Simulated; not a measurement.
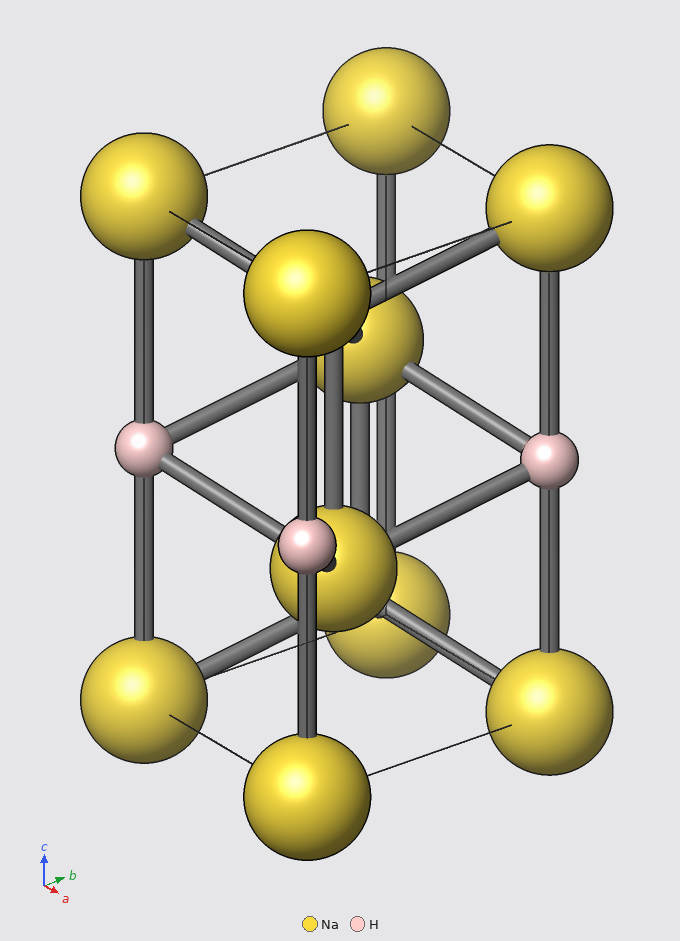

Ball-and-stick drawing of the structure, looking slightly off an axis. Lines trace the edges of the conventional unit cell.

NaH, space group R-3m (No. 166), a = 4.147 Å, b = 4.147 Å, c = 5.298 Å, α = 90.00°, β = 90.00°, γ = 120.00°. The starting point was a structure type filled with these elements by a generator (whether the compound takes this form wasn't checked). The cell was then strained or its atoms displaced on purpose. It was run through an electronic-structure code as a DFT input.

This one geometry was computed with an electronic-structure code (DFT, plane waves, PAW) at three levels of theory: PBE, HSE06 and r2SCAN. It was relaxed with r2SCAN and then strained.

Question: How does the band gap change with the level of theory?

Answer: PBE: a gap of 1.05 eV, indirect; r2SCAN: a gap of 1.61 eV, indirect; HSE06: a gap of 1.89 eV, indirect.

Question: Collect the results in a table.

Answer:
| level | cutoff (eV) | k-mesh of the run's cell | gap (eV) | pressure (GPa) |
| --- | --- | --- | --- | --- |
| PBE | 420 | 8×8×8 | 1.05 | -0.2 |
| HSE06 | 420 | 6×6×6 | 1.89 | -0.7 |
| r2SCAN | 500 | 8×8×8 | 1.61 | -0.9 |

Gaps are taken on the k-mesh, the band path or extra points of each run.

Wall-clock times with 2 atoms in the input: PBE single point, 1.5 s; r2SCAN single point, 3.1 s; HSE06 single point, 42 s. They ran on 4 threads (processor not recorded). Launch command: `dft run input.yaml --threads 4 --pin off --max-ram 3686MiB --backend cpu --events-out ev --progress --plain --runs-dir out`. This isn't a like-for-like benchmark. The program was a development build.
